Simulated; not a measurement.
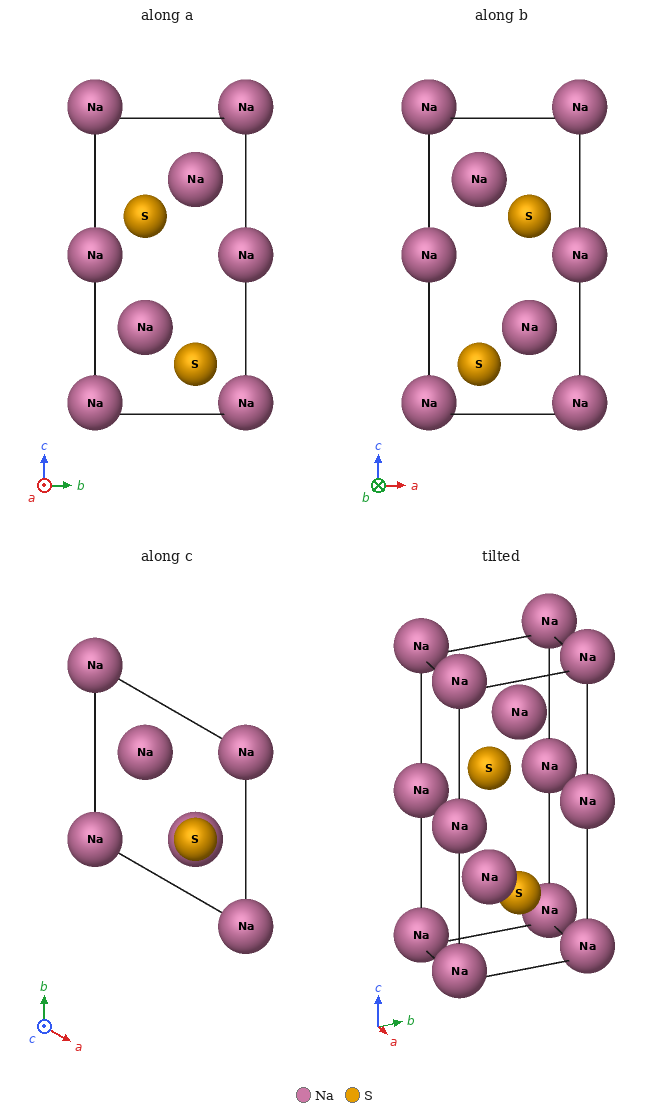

Spheres-only drawing of the structure, looking along the a axis, along the b axis, along the c axis and slightly off an axis. Lines trace the edges of the conventional unit cell.

Lattice parameters: a = 4.544 Å, b = 4.544 Å, c = 7.723 Å, α = 90.00°, β = 90.00°, γ = 120.00°. Put a along x and b in the xy plane.

### Put the structure into a POSCAR file, with free fractional coordinates to two decimals.

```
Na S
1.0
     4.544    0.000    0.000
    -2.272    3.935    0.000
     0.000    0.000    7.723
Na S
4 2
Direct
  0.00 0.00 0.04
  0.00 0.00 0.54
  0.6667 0.3333 0.29
  0.3333 0.6667 0.79
  0.6667 0.3333 0.67
  0.3333 0.6667 0.17
```

It goes back to a structure as deposited in the Crystallography Open Database. Earlier steps of the study may have refined or changed the cell and positions. It was run through an electronic-structure code as a DFT input.

Run time: the PBE single point behind this (12 atoms in its input) needed 11 s of wall time on one thread of Arm Neoverse V1, with a peak memory of 0.44 GiB. The host was shared with other jobs. The program was a development build.
